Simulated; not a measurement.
SnO

Input

```
crystal:
  lattice:
    - [0.0, 2.7082147309, 2.7082147309]
    - [2.8436254674, 0.0, 2.7082147309]
    - [2.8436254674, 2.7082147309, 0.0]
  atoms:
    - { symbol: Sn, position: [0.0, 0.0, 0.0] }
    - { symbol: O, position: [0.25, 0.25, 0.25] }
kpoints:
  mp_grid: { grid: [8, 8, 8] }
  band_path:
    path:
      - [0.0, 0.0, 0.0]
      - [-0.5, -0.5, 0.0]
      - [-0.375, -0.375, 0.25]
      - [-0.375, 0.0, 0.375]
      - [0.0, 0.0, 0.5]
      - [-0.5, -0.25, 0.25]
      - [-0.5, -0.4, 0.1]
      - [0.208333, -0.5, -0.291667]
      - [0.5, 0.0, 0.5]
    npoints: 1
hamiltonian:
  xc: pbe
scf:
  occupations: { method: fermi_dirac, width: 0.02 }
  n_extra_bands: 4
output:
  forces: true
  stress: true
  eigenvalues: true
  write_density: true
  write_potential: true
  elf: true
  volumetric_format: npy
```

Run with:

```sh
dft run input.yaml --threads 2 --pin off --max-ram 2211MiB --backend cpu --events-out ev --progress --plain --runs-dir out
```

Below, planes, directions and counts refer to the conventional cell (a = 3.83 Å, b = 3.83 Å, c = 5.69 Å, α = 90.00°, β = 90.00°, γ = 90.00°).

Space group I-4m2; started from the zincblende prototype, which need not be the ambient phase; changed on purpose from its base cell (uniaxial x strain +5.0%).

Computed with DFT, PBE, plane waves, PAW.

The density is the valence pseudo-density of a PAW calculation; it isn't the true density close to the nuclei.

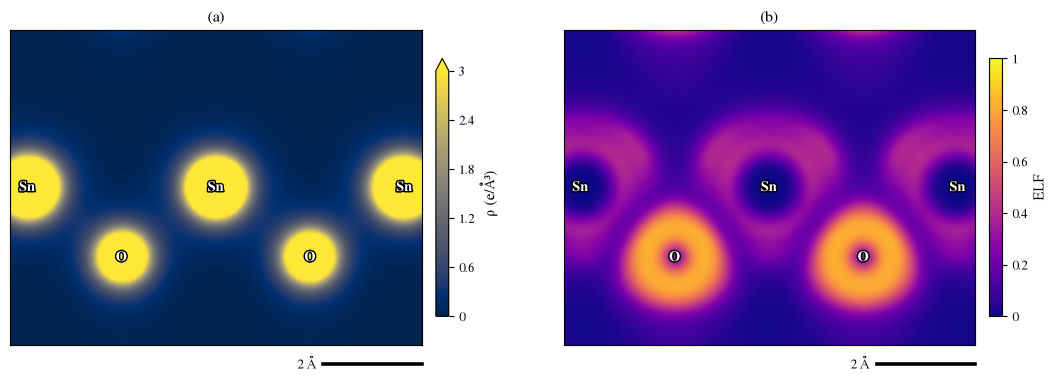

Figure 1. (a) valence charge density (pseudo); (b) ELF on the (100) plane of the conventional cell.

Describe what can be read from this map.

Answer. Atoms in the plane: Sn and O.
Sn–O (2.39 Å): ρ is about 0.36 e/Å³ halfway; the ELF is about 0.20 at the midpoint: no shared electron pair shows on this line.
Between the atoms the lowest density in this plane is 0.01 e/Å³.

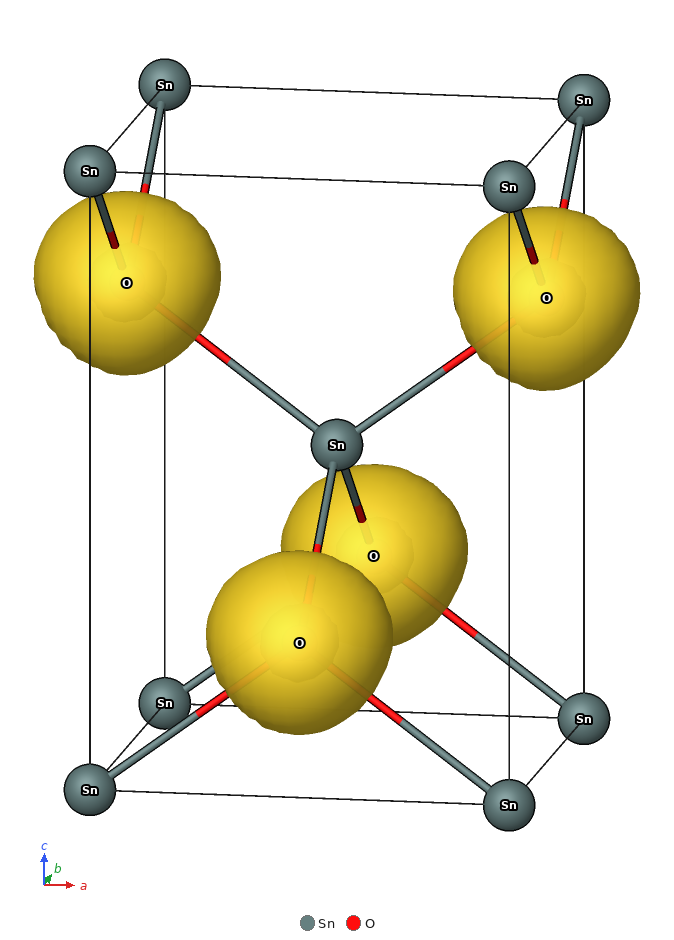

Figure 2. Isosurface of the electron localisation function at 0.7 (yellow), seen slightly off an axis. Only the valence region is drawn (cores and ρ < 0.01 e/Å³ removed). Sticks mark near contacts.

Describe the localisation domains.

Answer. At this value the surface marks out two regions wrapped around O (the valence shell of each), counted in one cell of 4 atoms. Any copies at cell faces, edges or corners count once.

Cost: the PBE single point behind this (2 atoms in its input) took 8.9 s (wall time) on 2 threads (processor not recorded). The program was a development build.
